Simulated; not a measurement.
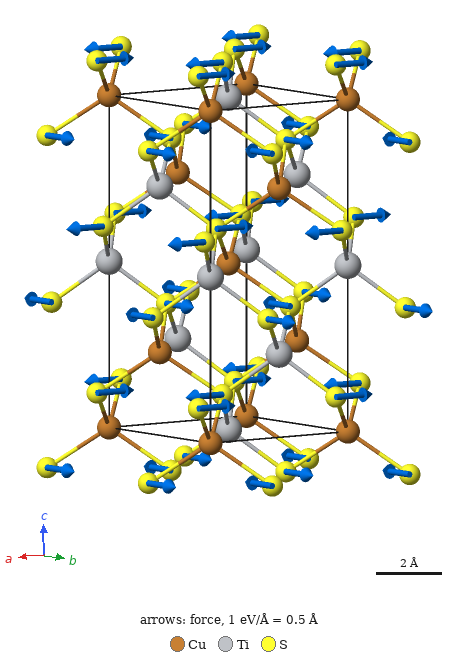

Starting geometry of crystalline TiCuS2 (a generated structure, set up in I-42d) with the computed forces as blue arrows. A ball-and-stick model of the conventional cell (2 times the calculation's cell), seen from a free direction. Lengths and directions refer to the drawn axes.

The start is a swapped structure.

Theory: DFT, PAW plane waves, PBE+U. Settings: plane-wave cutoff 420 eV; k-point mesh 5 × 5 × 5; occupations fermi dirac; smearing width 0.1 eV; collinear spin; U = 2.43 eV on Cu d; U = 2.71 eV on Ti d; cell and atoms relaxed; at most 80 steps.

What follows when this structure is relaxed?

It isn't relaxed: the largest force vector, on S atoms, is 2.85 eV/Å. The atoms end up moving mostly along the starting forces (cosine between the two patterns 1.00). The energy falls by 252 meV per atom in 7 accepted moves (9 points after the start). Largest force component: 2.8 eV/Å at the start, 0.00036 eV/Å at the end. Pressure: 18.45 GPa at the start and 0.00 GPa at the end. The SCF was repeated twice at an unchanged geometry on a basis and grid sized afresh for the cell, which shifted the energy by 1.4 meV per atom at most. The largest moves relative to the cell, 0.17 Å, are those of S atoms. Ti and Cu stay in place. The volume changes by +14.8 %, with a = b 5.263 → 5.326 Å (+1.2 %), c 10.309 → 11.556 Å (+12.1 %). Some distances before and after: S–Ti 2.198 → 2.401 Å, Cu–S 2.333 → 2.346 Å. Among the angles between lasting bonds that change: Cu–S–Cu 104.3° → 113.7°, S–Cu–S 112.9° → 104.0°, Cu–S–Ti 110.4° → 105.0°. The space group stays I-42d (No. 122). Cost: 2.5 min on 2 threads of Intel(R) Xeon(R) 6975P-C (Granite Rapids) (shared host), peak memory 0.71 GiB.
